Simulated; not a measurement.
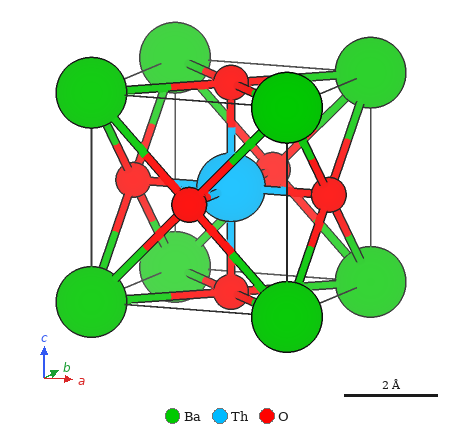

The image is a ball-and-stick drawing of a crystal, viewed slightly off an axis. The edges of the conventional unit cell are marked.

BaThO3, cubic perovskite, space group Pm-3m (No. 221), a = 4.593 Å, b = 4.593 Å, c = 4.593 Å, α = 90.00°, β = 90.00°, γ = 90.00°. The cell started as a structure type known for this compound. Earlier steps of the study may have refined or changed the cell and positions. It went into a calculation with the program.

This one geometry was computed with an electronic-structure code (DFT, plane waves, PAW) at six levels of theory: PBEsol, PBE, HSE06, LDA, r2SCAN and PBE with spin-orbit coupling.

Which level gives the highest pressure at this volume, and what does that say about its equilibrium volume?

Answer. Highest: PBE (0.0 GPa) and PBE with spin-orbit coupling (-0.2 GPa), which points to the largest equilibrium volume. Lowest, with the smallest volume: LDA (-6.3 GPa). Levels within 0.5 GPa of each other can't be told apart.

How does the band gap change with the level of theory?

Answer. PBE with spin-orbit coupling: a gap of 2.70 eV on the k-mesh; LDA: a gap of 2.99 eV on the k-mesh; PBEsol: a gap of 3.04 eV on the k-mesh; PBE: a gap of 3.21 eV on the k-mesh; r2SCAN: a gap of 3.74 eV on the k-mesh; HSE06: a gap of 4.61 eV on the k-mesh.

Collect the results in a table.

Answer.
| level | cutoff (eV) | k-mesh of the run's cell | gap (eV) | pressure (GPa) |
| --- | --- | --- | --- | --- |
| PBEsol | 420 | 6×6×6 | 3.04 | -3.7 |
| PBE | 420 | 6×6×6 | 3.21 | 0.0 |
| HSE06 | 420 | 4×4×4 | 4.61 | -2.2 |
| LDA | 420 | 6×6×6 | 2.99 | -6.3 |
| r2SCAN | 500 | 6×6×6 | 3.74 | -1.4 |
| PBE with spin-orbit coupling | 420 | 6×6×6 | 2.70 | -0.2 |

Gaps are taken on the k-mesh or band path of each run.

Wall time of the runs with 5 atoms in the input: PBE single point, 0.41 s; LDA single point, 0.52 s; PBEsol single point, 0.54 s; r2SCAN single point, 1.2 s; PBE single point with spin-orbit coupling, 2.5 s; HSE06 single point, 9.7 s. They ran on 4 threads of AMD EPYC 9R45 (Zen 5). Launch command: `dft run input.yaml --threads 4 --pin off --max-ram 8192MiB --backend cpu --events-out ev --progress --plain --runs-dir out`. The times give a sense of scale, and aren't a controlled comparison. The hosts were shared, so the times are rough. The program was a development build.
